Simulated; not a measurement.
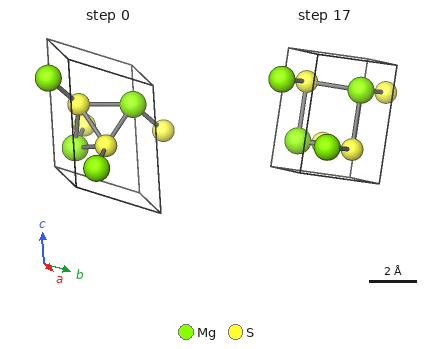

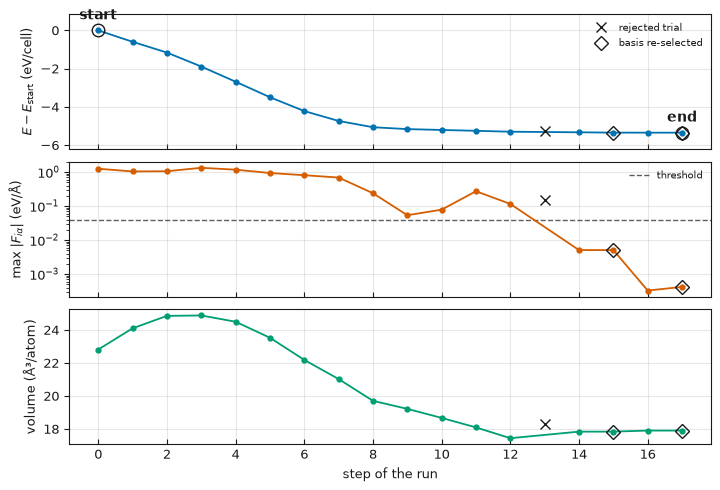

First and last geometry of a relaxation of crystalline MgS (a generated structure, set up in C2) (coarse preliminary run), with the history of the run. Style: ball-and-stick. Shown: the cell of the calculation, slightly off an axis.

The calculation used DFT PBE, scalar-relativistic, plane waves, PAW. (plane-wave cutoff 420 eV; k-point mesh 4 × 4 × 4; occupations gaussian; smearing width 0.1 eV; no spin polarisation; cell and atoms relaxed; force threshold 0.04 eV/Å; at most 70 steps)

**Read the history and describe the run.**

It converged. The largest moves relative to the cell, 1.09 Å, are those of S atoms. By element the largest moves are S 1.09 Å, Mg 0.56 Å. The drawn cell changes as follows: a = b 4.319 → 3.706 Å (−14.2 %), c 5.577 → 5.215 Å (−6.5 %), α 106.6° → 89.9°, β 106.6° → 89.9°, γ 101.1° → 90.0°; the volume changes by −21.5 %. Some distances before and after: Mg–S 4.733 → 2.621 Å, Mg–S 4.089 → 2.608 Å, S–S 2.239 → 3.693 Å, Mg–S 3.913 → 2.620 Å. New near contacts form: Mg–S (3.91 → 2.62 Å), Mg–S (4.09 → 2.61 Å), Mg–S (4.73 → 2.62 Å). Bond angles that change, for instance: Mg–S–Mg 138.7° → 90.0°, S–Mg–S 129.3° → 90.0°, Mg–S–Mg 129.3° → 90.0°. The space group (tolerance 0.01 Å) goes from C2 (No. 5) to I4/mmm (No. 139). After 14 accepted moves (17 points after the start) the energy has fallen by 5.346 eV per cell of the calculation. Largest force component: 1.3 eV/Å at the start, 0.00042 eV/Å at the end. The pressure goes from 10.60 to 0.02 GPa. The line search rejected the trial step at point 13 of the run, counted from 0. At 2 points the geometry stayed and the basis and grid were re-selected for the new cell (energy shift of 17.6 meV per cell of the calculation at most each time). Cost: 83 s on 1 thread of Arm Neoverse V1, with other jobs on the host, peak memory 0.35 GiB.
